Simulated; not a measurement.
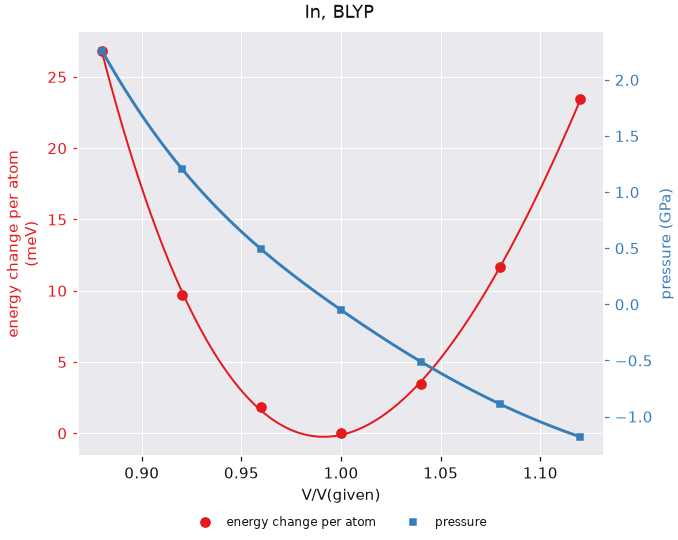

The plot gives the computed energy change per atom and pressure against V/V(given) for In, space group Fd-3m (No. 227).

Cell as given: a = 4.946 Å, b = 4.946 Å, c = 4.946 Å, α = 60.00°, β = 60.00°, γ = 60.00°; 2 atoms.

Calculation: plane-wave DFT, scalar-relativistic PAW made under PBE with cores redone for the functional, no dispersion; the given relaxed cell is scaled uniformly, energy at zero smearing counts from the unscaled cell, pressure at the given Fermi-Dirac smearing is positive in compression. Level: BLYP, no spin polarisation.

| setting | value |
| --- | --- |
| wave cutoff | 420 eV |
| smearing width | 0.1 eV |
| k mesh | 9×9×9 |

V(given) is 42.78 Å³/atom; the printed pressures vanish at a volume slightly off the minimum of the energy fit, as a finite basis (Pulay stress) and smearing make them.

Q: Give the fitted equation-of-state parameters.

A: A third-order Birch–Murnaghan fit gives V0 = 42.41 Å³/atom, B0 = 13.1 GPa and B′ = 4.3.

Q: How does the pressure vary with V/V(given)?

A: It falls from 2.26 GPa at V/V(given) 0.88 to −1.18 GPa at 1.12, and changes sign near 1.00.

Cost: 7 timed runs behind this (BLYP equation of state; inputs of 2 atoms) took 1.4 to 1.8 s of wall time each (median 1.6 s), on 2 threads (processor not recorded). The program was a development build.
